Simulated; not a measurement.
# Ni (charge −4): geometry relaxation (part 2 of 2)

Continued. System: Ni (P6₃/mmc, 2 atoms in the cell, total charge −4). Method: DFT, PBE, plane waves, PAW, spin-polarised; cutoff 420 eV, 17×17×10 k-mesh, Fermi–Dirac smearing of 0.08 eV, collinear spins. Some settings of this run were made unusual or wrong on purpose.

Geometry of the input (Å; fractional positions):
```
1.9071  0.0000  0.0000
-0.9535  1.6516  0.0000
0.0000  0.0000  3.1261
Ni 0.3333  0.6667  0.2500
Ni 0.6667  0.3333  0.7500
```

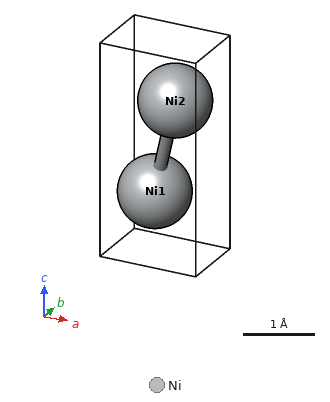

The geometry at step 2 of the log (ball-and-stick view of the cell of the calculation, seen slightly off an axis; atoms are numbered from 1 in the order of the input).

What the program printed, continued
```
SCF iter   1: F=—  HF=-11457.469224 eV  |F-HF|=—  |Δ(HF+E_count)|=         —  Δρ=1.73e-3 (↑1.73e-3 ↓5.75e-4)  dr2=1.51e-4  dr2_m=6.40e-5  M=-0.000 μB ∫|m|=0.000 μB  β_m=0.30  ethr=3.51e-7  ⟨swp⟩=3.2  Hψ=56948  notcnv=0
preconditioner: auto → none  [insulator: Δε(μ)=0.218 eV  Ē_g=28.475 eV  σ=0.080 eV  W_gap=0.59  n_scr=2 (ndim 8)  ℏωp=58.0 eV  f_vac=0.000  D(μ)=0.06/eV (n_scr^D=0)  ε∞_Penn≈5.1]
SCF iter   2: F=—  HF=-11457.469213 eV  |F-HF|=—  |Δ(HF+E_count)|=   1.09e-5  Δρ=1.16e-3 (↑1.16e-3 ↓3.86e-4)  dr2=6.07e-5  dr2_m=3.18e-5  M=-0.000 μB ∫|m|=0.000 μB  β_m=0.59  ethr=3.51e-7  ⟨swp⟩=1.0  Hψ=10296  notcnv=0
SCF iter   3: F=—  HF=-11457.469223 eV  |F-HF|=—  |Δ(HF+E_count)|=   1.05e-5  Δρ=9.53e-5 (↑3.71e-5 ↓9.53e-5)  dr2=2.02e-7  dr2_m=2.80e-7  M=-0.000 μB ∫|m|=0.000 μB  β_m=0.79  ethr=1.52e-7  ⟨swp⟩=2.0  Hψ=17808  notcnv=0
iter 4 did not close the SCF: its close was put off for a magnetic moment that had not settled (scf_convergence_deferred on its scf_iter line)
SCF iter   4: F=-11457.469224 eV  HF=-11457.469224 eV  |F-HF|=9.93e-8  |Δ(HF+E_count)|=   6.79e-7  Δρ=2.14e-5 (↑2.14e-5 ↓2.02e-5)  dr2=6.83e-8  dr2_m=8.13e-10  M=-0.000 μB ∫|m|=0.000 μB  β_m=0.67  ethr=5.00e-10  ⟨swp⟩=5.5  Hψ=43138  notcnv=0
iter 5 did not close the SCF: its close was put off for a magnetic moment that had not settled (scf_convergence_deferred on its scf_iter line)
SCF iter   5: F=-11457.469224 eV  HF=-11457.469224 eV  |F-HF|=3.07e-8  |Δ(HF+E_count)|=   2.55e-8  Δρ=1.20e-5 (↑1.20e-5 ↓1.20e-5)  dr2=2.25e-8  dr2_m=2.01e-10  M=-0.000 μB ∫|m|=0.000 μB  β_m=0.54  ethr=1.71e-10  ⟨swp⟩=3.1  Hψ=42919  notcnv=0
SCF iter   6: F=-11457.469224 eV  HF=-11457.469224 eV  |F-HF|=5.10e-9  |Δ(HF+E_count)|=   9.06e-9  Δρ=4.97e-6 (↑4.97e-6 ↓4.94e-6)  dr2=3.75e-9  dr2_m=4.87e-11  M=-0.000 μB ∫|m|=0.000 μB  ethr=5.62e-11  ⟨swp⟩=2.8  Hψ=35519  notcnv=0
the starting moments were not kept: the SCF closed with an absolute magnetisation of 2.1e-6 μB, where they sum to 2 μB in size (2 sites). That is at most 0.1 of that sum. Measured as dr2_m measures the in/out step, that magnetisation stands 1.6e-12 eV from none, at or under the dr2_threshold of 2.0e-7 eV: it is no larger than a step whose dr2_m would equal this threshold.
SCF 3 converged in 6 iterations: F = -11457.469224 eV  dr2 = 3.75e-9
  greatest PAW one-centre occupation: 1.065 electrons in one spin orbital (limit 2), on the Ni atom at site 1 (counted from 0), in its partial waves of l = 1
relax step   3: F+E_penalty+E_count = -11457.46922398 eV  Δ(F+E_penalty+E_count) = -3.052e-3 eV  max|allowed force component| = 2.128e-16 eV/Å  Δτ_max = 0.0000 Å  P = +693.269 GPa  Ω = 9.846 Å³  energy of the carried Pulay correction = +9.820e-5 eV  fix = [volume]  reactions: volume +693.269 GPa  (6 SCF iters, dr2 threshold 2.00e-7 eV, accepted)
Initial wavefunctions: pseudopotential atomic-orbital guess (no wavefunctions were taken with the density)
iter 1 solved again at ethr=3.98e-8 eV; its pass at ethr=3.10e-3 eV (dr2=1.59e-5 eV) is discarded
SCF iter   1: F=—  HF=-11457.468821 eV  |F-HF|=—  |Δ(HF+E_count)|=         —  Δρ=6.00e-4 (↑6.00e-4 ↓6.00e-4)  dr2=5.28e-6  dr2_m=4.86e-11  M=-0.000 μB ∫|m|=0.000 μB  β_m=0.30  ethr=3.98e-8  ⟨swp⟩=5.2  Hψ=87119  notcnv=0
preconditioner: auto → none  [insulator: Δε(μ)=0.219 eV  Ē_g=28.475 eV  σ=0.080 eV  W_gap=0.59  n_scr=2 (ndim 8)  ℏωp=58.0 eV  f_vac=0.000  D(μ)=0.06/eV (n_scr^D=0)  ε∞_Penn≈5.1]
SCF iter   2: F=—  HF=-11457.468840 eV  |F-HF|=—  |Δ(HF+E_count)|=   1.94e-5  Δρ=4.19e-4 (↑4.19e-4 ↓4.19e-4)  dr2=2.51e-6  dr2_m=2.69e-11  M=-0.000 μB ∫|m|=0.000 μB  β_m=0.63  ethr=1.32e-8  ⟨swp⟩=1.1  Hψ=10419  notcnv=0
SCF iter   3: F=—  HF=-11457.468859 eV  |F-HF|=—  |Δ(HF+E_count)|=   1.90e-5  Δρ=1.22e-5 (↑1.22e-5 ↓1.22e-5)  dr2=6.69e-9  dr2_m=4.45e-13  M=0.000 μB ∫|m|=0.000 μB  β_m=0.64  ethr=6.27e-9  ⟨swp⟩=1.1  Hψ=10498  notcnv=0
SCF iter   4: F=-11457.468859 eV  HF=-11457.468859 eV  |F-HF|=1.41e-9  |Δ(HF+E_count)|=   3.91e-8  Δρ=5.49e-6 (↑5.49e-6 ↓5.49e-6)  dr2=2.52e-9  dr2_m=7.58e-14  M=0.000 μB ∫|m|=0.000 μB  ethr=8.19e-12  ⟨swp⟩=7.1  Hψ=52951  notcnv=0
the starting moments were not kept: the SCF closed with an absolute magnetisation of 9.4e-8 μB, where they sum to 2 μB in size (2 sites). That is at most 0.1 of that sum. Measured as dr2_m measures the in/out step, that magnetisation stands 3.0e-15 eV from none, at or under the dr2_threshold of 3.3e-9 eV: it is no larger than a step whose dr2_m would equal this threshold.
SCF 4 converged in 4 iterations: F = -11457.468859 eV  dr2 = 2.52e-9
relax step   4: F+E_penalty+E_count = -11457.46885927 eV  Δ(F+E_penalty+E_count) = +3.647e-4 eV  max|allowed force component| = 2.128e-16 eV/Å  Δτ_max = 0.0000 Å  P = +693.204 GPa  Ω = 9.846 Å³  fix = [volume]  reactions: volume +693.204 GPa  stress off target by 1.57e-1 GPa on what of the cell is left free  SCF on the basis re-selected at this cell (its energy is not comparable with the rows above)  (4 SCF iters)
```

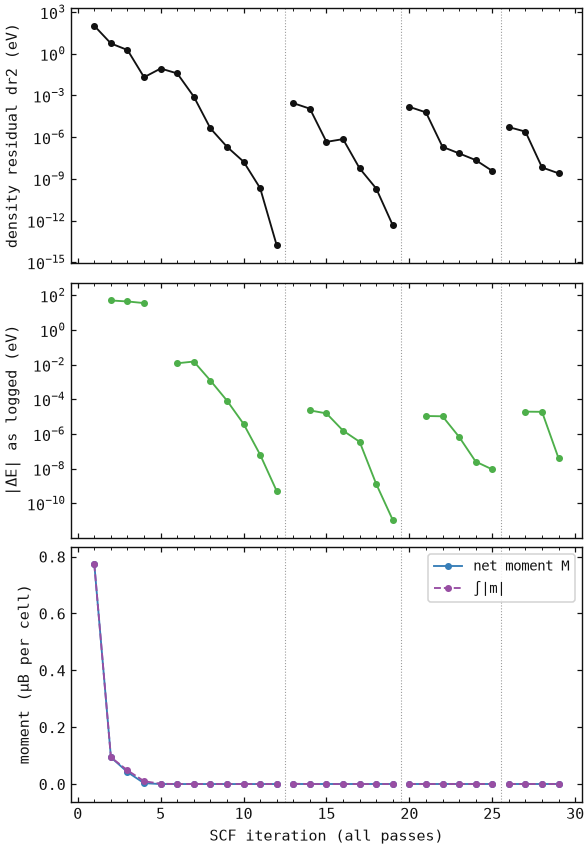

Convergence of the self-consistent field: density residual dr2, size of the energy change and magnetic moment against the SCF iteration. The dotted lines part the SCF passes of the relaxation: geometry steps, rejected trials and re-solves on a re-selected basis. The passes take 12, 7, 6 and 4 iterations. The net moment goes from 0.8 to 0.0 μB per cell, and ∫|m| falls to zero.

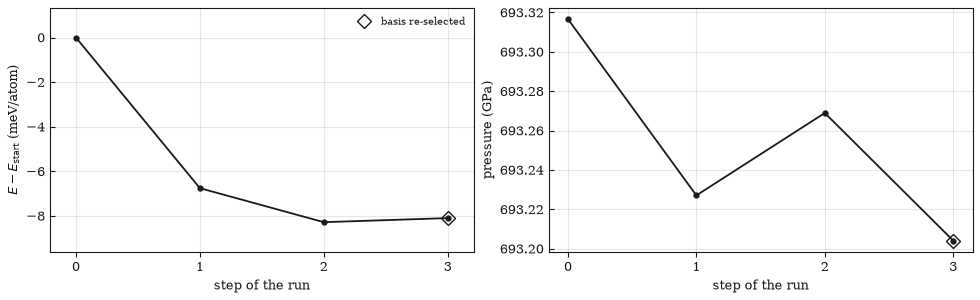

Progress of the relaxation, step by step (the first geometry is step 0 here and step 1 in the log).

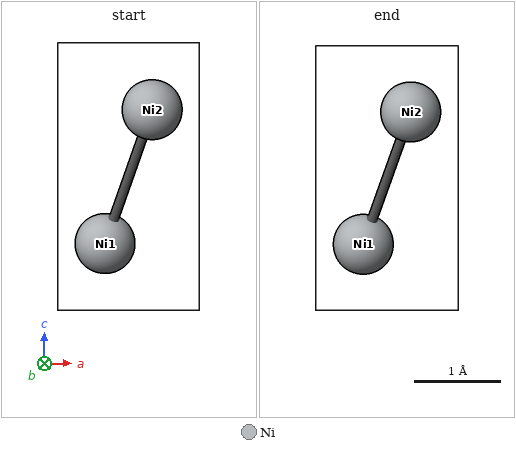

Before (left) and after (right) the relaxation, at one scale (ball-and-stick view of the cell of the calculation, along the b axis). No atom moves by more than 0.005 Å relative to the cell. The drawn cell changes at constant volume: a = b 1.907 → 1.918 Å (+0.6 %), c 3.126 → 3.091 Å (−1.1 %). Among the contacts that change: Ni1–Ni1 1.907 → 1.918 Å, Ni1–Ni2 1.912 → 1.901 Å. The space group stays P6_3/mmc (No. 194). After 2 geometry steps the energy has fallen by 8.3 meV per atom. All forces vanish by symmetry, so only the cell relaxes. The pressure goes from 693.32 to 693.20 GPa. A last SCF at the same geometry on a re-selected plane-wave basis shifts the energy by +0.2 meV per atom. (Atoms are counted from 1 in the order of the input.)

```
basis re-selected at this cell: Δ(F+E_penalty+E_count) = +3.647e-4 eV, ΔP = -0.065 GPa vs the last step (what re-selecting the basis moved, of the pressure what is left beyond the Pulay correction that the steps carried, after the strain that the cell walked since its last selection, with what the two solves' SCF thresholds leave and, on support functions, any second-order correction that the steps lacked; it is no measure of the basis error at this ecutwfc). This SCF's stress stands 1.57e-1 GPa from its target on what of the cell is left free (relax.cell.stress_tol is 6.40e-1 GPa) and its largest allowed force component is 2.13e-16 eV/Å (relax.f_tol is 5.00e-3 eV/Å): within both
SCF converged after 4 iterations
Magnetization: 0.0000 μB (20.0000 up, 20.0000 down)
Absolute magnetization: 0.0000 μB (∫|ρ↑−ρ↓|, with the PAW one-centre terms)
Spin contamination: 0.0000 ħ² per cell (⟨S²⟩ above its minimum at these occupations)
Per-site moments (μB) at R_I (Å): [(1.4293005130693211e-10, 0.7841998993794591), (1.4292996093274356e-10, 0.7841998993794591)]
Free energy (F): -11457.468859 eV
Harris-Foulkes:  -11457.468859 eV  (|F-HF|=1.41e-9)
Internal energy: -11457.467560 eV  (E = F + TS)
E sigma→0 (E₀):  -11457.468209 eV
Entropy (-TS):   -0.001300 eV (-0.650 meV/atom)
Fermi energy:    59.350843 eV
--- Per-component energies (eV) ---
  E_band       = 573.675649
  E_kinetic    = 744.254449
  E_local      = -4211.252110  (includes V_loc(G=0)·N_el)
  E_nonlocal   = 1496.116000
  E_hartree    = 2036.941164
  E_xc         = -234.073272
  E_vxc        = -304.159119  (∫ρ·V_xc dr)
  E_paw        = -3368.805129  (= ΣΔE_a)
  E_vpaw       = -1225.171768  (= ΣTr[D̂ρ^β])
  E_aug_tail   = 0.001417  (compensation charges beyond the density's cutoff)
  E_ewald      = -7920.650078
  E_smearing   = -0.001300  (= −TS)
  E_closure    = -0.000000  (closes the sum)
  E_deformation_potential = -243.514808  (in the stress; not in F)
  Σ components = -11457.468859   (vs F -11457.468859, Δ=0.00e0)
--- Forces (eV/Å), atoms counted from 1 ---
  atom   1  Ni    -0.00000000    -0.00000000     0.00000000
  atom   2  Ni    -0.00000000     0.00000000    -0.00000000
  max |Σ_I F_I| component: 2.22e-16 eV/Å
--- Stress (GPa, compression-positive) ---
      693.125843      -0.000000       0.000000
       -0.000000     693.125843       0.000000
        0.000000       0.000000     693.360611
  P = ⅓ Tr σ = 693.2041 GPa (6932.041 kbar)
--- Relaxed structure (3 steps of the walk, 3 accepted, 1 SCFs on fresh bases) ---
  F+E_penalty+E_count = -11457.46885927 eV   max|allowed force component| = 2.128e-16 eV/Å   (the final SCF, on the basis selected at the relaxed cell)
  cell:  # Å, volume = 9.8461 Å³
    - [1.9179968216940335, 2.856063082084008e-34, -2.320551254193256e-34]
    - [-0.9589984108470168, 1.6610339719648455, 5.02499935193355e-34]
    - [-3.8038628748062065e-34, 7.315120913088859e-34, 3.090571757992057]
  atoms:
    - { symbol: Ni, position: [0.3333333333333333, 0.6666666666666666, 0.25] }
    - { symbol: Ni, position: [0.6666666666666666, 0.3333333333333333, 0.7500000000000001] }
```

Trajectory as extended XYZ (Å, eV, eV/Å), 4 frames, from step=1 to step=4
```
2
Lattice="1.9071 0.0000 0.0000 -0.9535 1.6516 0.0000 0.0000 0.0000 3.1261" Properties=species:S:1:pos:R:3:forces:R:3 step=1 energy=-11457.45266 pressure_GPa=693.32
Ni    0.0000    1.1010    0.7815    0.0000   0.0000   0.0000
Ni    0.9535    0.5505    2.3446    0.0000   0.0000   0.0000
2
Lattice="1.9133 0.0000 0.0000 -0.9566 1.6570 0.0000 0.0000 0.0000 3.1058" Properties=species:S:1:pos:R:3:forces:R:3 step=2 energy=-11457.46617 pressure_GPa=693.23
Ni    0.0000    1.1046    0.7765    0.0000   0.0000   0.0000
Ni    0.9566    0.5523    2.3294    0.0000   0.0000   0.0000
2
Lattice="1.9180 0.0000 0.0000 -0.9590 1.6610 0.0000 0.0000 0.0000 3.0906" Properties=species:S:1:pos:R:3:forces:R:3 step=3 energy=-11457.46922 pressure_GPa=693.27
Ni    0.0000    1.1074    0.7726    0.0000   0.0000   0.0000
Ni    0.9590    0.5537    2.3179    0.0000   0.0000   0.0000
2
Lattice="1.9180 0.0000 0.0000 -0.9590 1.6610 0.0000 0.0000 0.0000 3.0906" Properties=species:S:1:pos:R:3:forces:R:3 step=4 energy=-11457.46886 pressure_GPa=693.20
Ni    0.0000    1.1074    0.7726    0.0000   0.0000   0.0000
Ni    0.9590    0.5537    2.3179    0.0000   0.0000   0.0000
```

What the run reported

| quantity | value |
| --- | --- |
| outcome | converged |
| space group (tolerance 0.01 Å) | P6₃/mmc (194) |
| electrons treated | 40 |
| free energy | −11457.4689 eV |
| Fermi energy | 59.351 eV |
| net moment of the cell | 0.00 μB |
| integrated absolute moment | 0.00 μB |
| pressure | 693.20 GPa |
| final volume | 9.85 Å³ |
| largest force (length of the vector) at the end | under 0.001 eV/Å |
| final cell | a = 1.918 Å, b = 1.918 Å, c = 3.091 Å, α = 90.00°, β = 90.00°, γ = 120.00° |
| hardware | 1 thread of Arm Neoverse V1, 24 GiB of memory available, shared host |
| wall time | 35 s |
| peak memory | 0.37 GiB |

What went wrong

A setting was made wrong on purpose: a charge that the system can't hold (`total_charge`). So large a charge makes the cell unphysical, and its energy depends on the uniform background. The program still converged; that alone doesn't make its numbers results for the intended system. Warnings of the run: starting moments were lost or changed.
